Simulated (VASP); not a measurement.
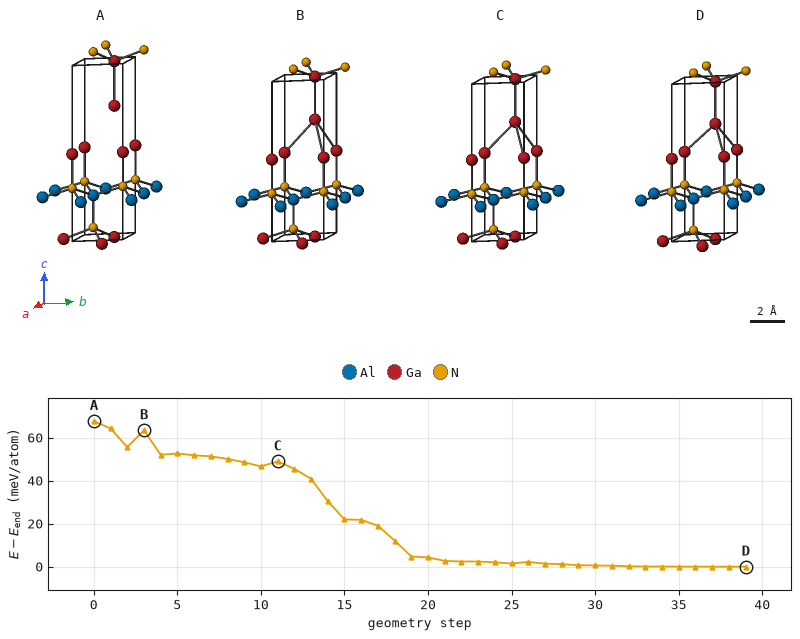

Frames of a relaxation of a crystal of AlGa$_{3}$N$_{2}$ (a generated structure, set up in P3m1), marked on the history of the run. Style: ball-and-stick. Shown: the cell of the calculation, slightly off an axis.

The run lets cell and atoms move.

Computed with Kohn-Sham DFT of a periodic cell, PBE, VASP PAW PBE potentials, recommended in VASP 6.6.1.

Input file:
```
SYSTEM = AlGa3N2
PREC = Accurate ; ENCUT = 520
EDIFF = 1E-6 ; ISMEAR = 0
SIGMA = 0.1 ; LREAL = .FALSE.
LASPH = .TRUE. ; NELM = 120
ALGO = Normal ; ISIF = 3
LWAVE = .FALSE. ; LCHARG = .FALSE.
GGA = PE ; IBRION = 2
NSW = 90 ; EDIFFG = -0.01
KPAR = 4
```

Command:
```bash
cat potpaw_PBE.64/Al/POTCAR potpaw_PBE.64/Ga_d/POTCAR potpaw_PBE.64/N/POTCAR > POTCAR
mpirun -np 4 vasp_std > vasp.out
```

Question: Describe the path.

Answer: After 39 geometry steps the energy has fallen by 67.7 meV per atom. Largest force component: 0.34 eV/Å at the start, 0.0093 eV/Å at the end. Pressure: −0.36 GPa at the start and 0.06 GPa at the end. The largest move relative to the cell is that of a Ga atom, 0.28 Å along +c. Largest moves by element: Ga 0.28 Å, N 0.13 Å, Al 0.08 Å. The volume changes by −4.3 %, with a = b 3.115 → 3.219 Å (+3.4 %), c 10.457 → 9.365 Å (−10.4 %). Near-neighbour distances that change, for instance: Ga–Ga 3.102 → 2.535 Å, Ga–Ga 2.651 → 2.502 Å, Ga–N 2.042 → 1.974 Å, Al–N 1.890 → 1.944 Å. New near contacts form: Ga–Ga (3.10 → 2.53 Å). The space group stays P3m1 (No. 156). It ran on 4 threads of Intel(R) Xeon(R) 6975P-C (Granite Rapids), with other jobs on the host. From step 0 to 3: a Ga atom moves most (0.15 Å), volume −5.1 %, energy −4.3 meV per atom. From step 3 to 11: a Ga atom moves most (0.05 Å), energy −14.5 meV per atom. From step 11 to 39: Ga and N atoms move most (0.15 Å), volume +0.8 %, energy −49.0 meV per atom.

| step | E − E(0), meV/atom | largest force component, eV/Å | pressure, GPa | volume, Å³/atom |
| --- | --- | --- | --- | --- |
| 0 | 0.00 | 0.3411 | -0.36 | 14.642 |
| 1 | -3.45 | 0.4382 | -0.16 | 14.571 |
| 2 | -12.11 | 0.8565 | 0.90 | 14.352 |
| 3 | -4.30 | 2.7779 | 4.55 | 13.888 |
| 4 | -15.69 | 1.4107 | 1.88 | 14.195 |
| 5 | -15.09 | 1.8108 | 2.73 | 14.092 |
| 6 | -15.94 | 1.5621 | 2.17 | 14.155 |
| 7 | -16.40 | 1.5720 | 2.20 | 14.149 |
| 8 | -17.61 | 1.5997 | 2.31 | 14.133 |
| 9 | -19.18 | 1.6594 | 2.50 | 14.100 |
| 10 | -21.10 | 1.8148 | 2.78 | 14.031 |
| 12 | -22.22 | 1.9186 | 3.07 | 13.983 |
| 13 | -26.87 | 1.6841 | 2.75 | 14.001 |
| 15 | -45.79 | 1.0073 | 0.36 | 14.162 |
| 16 | -45.97 | 1.0186 | 0.09 | 14.178 |
| 18 | -55.62 | 0.7235 | -0.44 | 14.200 |
| 19 | -63.03 | 0.2519 | -1.28 | 14.234 |
| 21 | -65.08 | 0.2443 | -0.46 | 14.093 |
| 22 | -65.34 | 0.1963 | 0.31 | 13.991 |
| 24 | -65.72 | 0.1318 | 0.19 | 14.006 |
| 25 | -66.26 | 0.1360 | 0.05 | 14.019 |
| 27 | -66.34 | 0.1877 | -0.03 | 14.024 |
| 28 | -66.56 | 0.1874 | -0.05 | 14.027 |
| 30 | -67.17 | 0.2672 | -0.23 | 14.045 |
| 31 | -67.31 | 0.2001 | -0.19 | 14.039 |
| 33 | -67.67 | 0.0651 | 0.04 | 14.018 |
| 34 | -67.68 | 0.0593 | 0.03 | 14.014 |
| 36 | -67.73 | 0.0248 | -0.12 | 14.019 |
| 37 | -67.74 | 0.0124 | 0.05 | 14.008 |
| 39 | -67.75 | 0.0093 | 0.06 | 14.006 |

Time and hardware: the PBE cell relaxation behind this (6 atoms in its input) took 8.8 min of wall time on 4 MPI ranks of Intel Xeon 6975P-C (Granite Rapids). The machine was shared with other jobs, which can slow a run.
